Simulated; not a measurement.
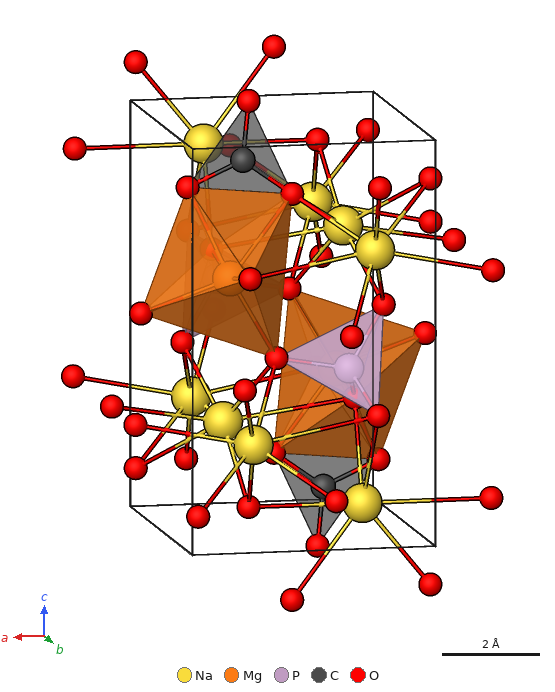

Polyhedral model, viewed from a general direction. The conventional unit cell is outlined; an atom on or near a face, edge or corner is repeated at each equivalent position. A few atoms beyond the faces are included.

The composition is Na3MgPCO7.

Q: How many neighbours does C have, and of what kind?

A: Three O in a trigonal planar arrangement at about 1.3 Å.

Q: Describe the environment of the P atoms.

A: Four O in a tetrahedral arrangement at about 1.5 Å.

Q: What is the topology of the bonding, in broad terms?

A: With all bonds counted the structure is a three-dimensional framework. Leaving out the bonds to Na, what remains is MgPCO7 layers parallel to (001).

The starting point was a measured structure from the Crystallography Open Database. The cell was then strained or its atoms displaced on purpose. The program was used for an electronic-structure calculation on it.

At this level of theory the cell isn't at rest (compressed, at 8 GPa and force components up to 2.3 eV/Å), so its distances can differ from those at equilibrium, the more so the softer the solid.

Run time: the run behind this (26 atoms in its input) took 54 s of wall time on one thread of Arm Neoverse V1, with a peak memory of 0.76 GiB. Launch command: `dft run input.yaml --threads 1 --pin off --max-ram 3072MiB --backend cpu --events-out ev --progress --plain --runs-dir out`. The host was shared, so the time is rough. The program was a development build.
